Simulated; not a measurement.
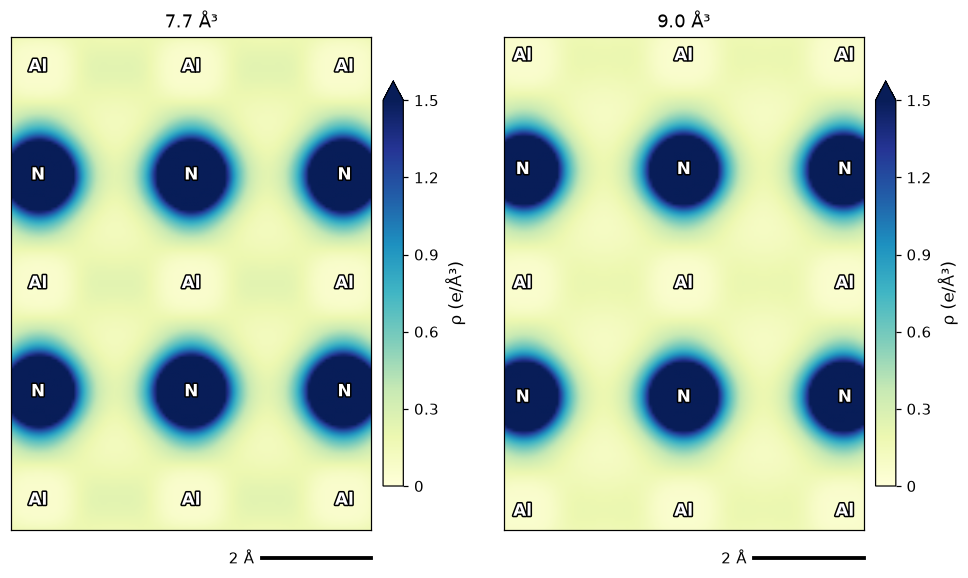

AlN. The valence pseudo-density of cells scaled evenly to different volumes (given per atom above each panel), on the (11̄0) plane of each (indices in the axes of the cell below), at one length scale and on one colour scale.

Started from the rocksalt prototype, which need not be the ambient phase.

Level of theory: DFT, PBE, plane waves, PAW.

In a PAW calculation such maps are meaningful between the atoms, not at the nuclei.

The largest cell:

```cif
data_structure
_symmetry_space_group_name_H-M 'P 1'
_symmetry_Int_Tables_number 1
_cell_length_a 2.9408
_cell_length_b 2.9408
_cell_length_c 2.9408
_cell_angle_alpha 60.000
_cell_angle_beta 60.000
_cell_angle_gamma 60.000
_cell_volume 17.98
loop_
_atom_site_label
_atom_site_type_symbol
_atom_site_fract_x
_atom_site_fract_y
_atom_site_fract_z
_atom_site_occupancy
Al1 Al 0.00000 0.00000 0.00000 1
N1 N 0.50000 0.50000 0.50000 1
```

| volume (Å³/atom) | Al–N contact in the plane (Å) | ρ at its midpoint (e/Å³) | pressure (GPa) | gap on the mesh (eV) | 
| --- | --- | --- | --- | --- |
| 7.74 | 1.978 | 0.566 | 25.3 | 5.17 | 
| 7.98 | 1.999 | ? | ? | ? | 
| 8.99 | 2.079 | 0.476 | −14.2 | 3.84 | 

> What values belong in the row with question marks?

Over the known rows ln ρ falls by 1.71 per Å of Al–N distance (the line through the two), which gives 0.546 e/Å³ at 1.999 Å; the calculation gives 0.546 e/Å³. For the pressure, a straight line in volume between the neighbouring rows gives 17.7 GPa; the calculation gives 15.3, lower because pressure rises ever faster on compression. For the gap on the mesh, a straight line in volume between the neighbouring rows gives 4.91 eV; the calculation gives 4.97.

Cost: 3 timed runs behind this (PBE single point; inputs of 2 atoms) needed 0.49 to 0.56 s of wall time each, on 2 threads of AMD EPYC 7R13 (Zen 3). Launch command: `dft run input.yaml --threads 2 --pin off --max-ram 29491MiB --backend cpu --events-out ev --progress --plain --runs-dir out`. The hosts were shared, so the times are rough. The program was a development build.
